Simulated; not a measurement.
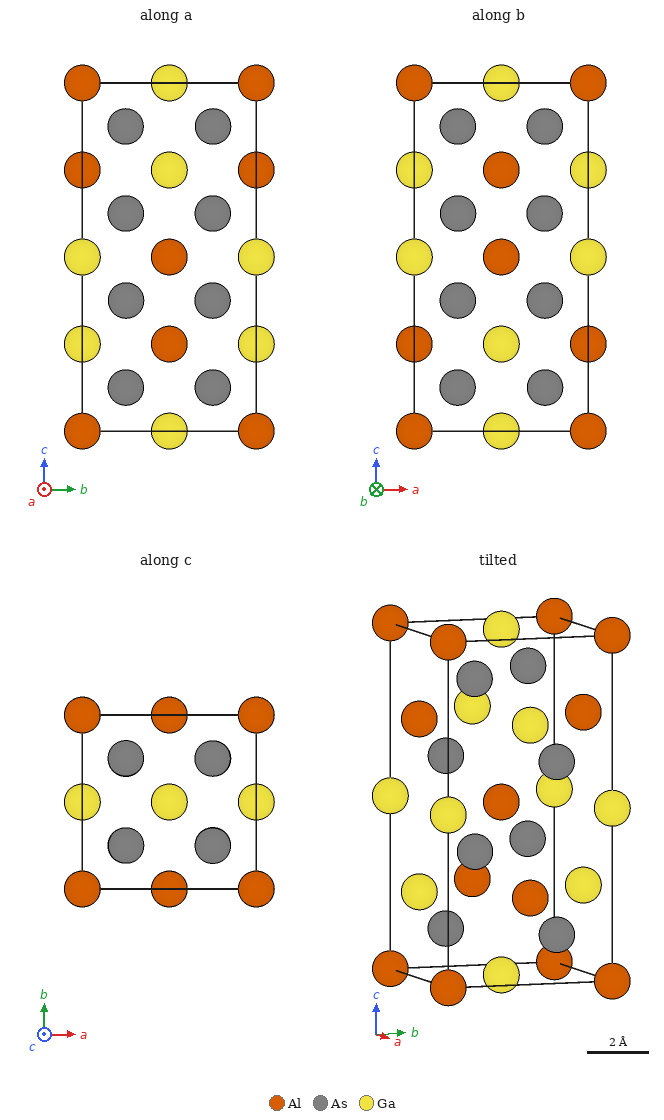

Crystal structure, spheres-only style, seen along the a axis, along the b axis, along the c axis and slightly off an axis. The parallelepiped is the conventional unit cell.

Lattice parameters: a = 5.7361 Å, b = 5.7361 Å, c = 11.4788 Å, α = 90.000°, β = 90.000°, γ = 90.000°.

### Reconstruct the structure as a CIF in P1 with every atom of the cell, with free fractional coordinates to two decimals.

```cif
data_structure
_symmetry_space_group_name_H-M 'P 1'
_symmetry_Int_Tables_number 1
_cell_length_a 5.7361
_cell_length_b 5.7361
_cell_length_c 11.4788
_cell_angle_alpha 90.000
_cell_angle_beta 90.000
_cell_angle_gamma 90.000
_cell_volume 377.69
loop_
_atom_site_label
_atom_site_type_symbol
_atom_site_fract_x
_atom_site_fract_y
_atom_site_fract_z
_atom_site_occupancy
Al1 Al 0.00 0.00 0.00 1
As1 As 0.25 0.25 0.1250 1
Al2 Al 0.00 0.50 0.25 1
As2 As 0.25 0.75 0.3750 1
Ga1 Ga 0.50 0.50 0.00 1
As3 As 0.75 0.75 0.1250 1
Ga2 Ga 0.50 0.00 0.25 1
As4 As 0.75 0.25 0.3750 1
Al3 Al 0.50 0.50 0.50 1
As5 As 0.75 0.75 0.6250 1
Al4 Al 0.50 0.00 0.75 1
As6 As 0.75 0.25 0.8750 1
Ga3 Ga 0.00 0.00 0.50 1
As7 As 0.25 0.25 0.6250 1
Ga4 Ga 0.00 0.50 0.75 1
As8 As 0.25 0.75 0.8750 1
```

The structure comes from a structure type filled with these elements by a generator (whether the compound takes this form wasn't checked). Atoms and cell were optimised with DFT, PBE, plane waves, PAW.

The PBE relaxation behind this (8 atoms in its input) needed 35 s of wall time on 4 threads of Arm Neoverse V2, with a peak memory of 0.69 GiB. Launch command: `dft run input.yaml --threads 4 --pin off --max-ram 6451MiB --backend cpu --events-out ev --progress --plain --runs-dir out`. The host was shared, so the time is rough. The program was a development build.
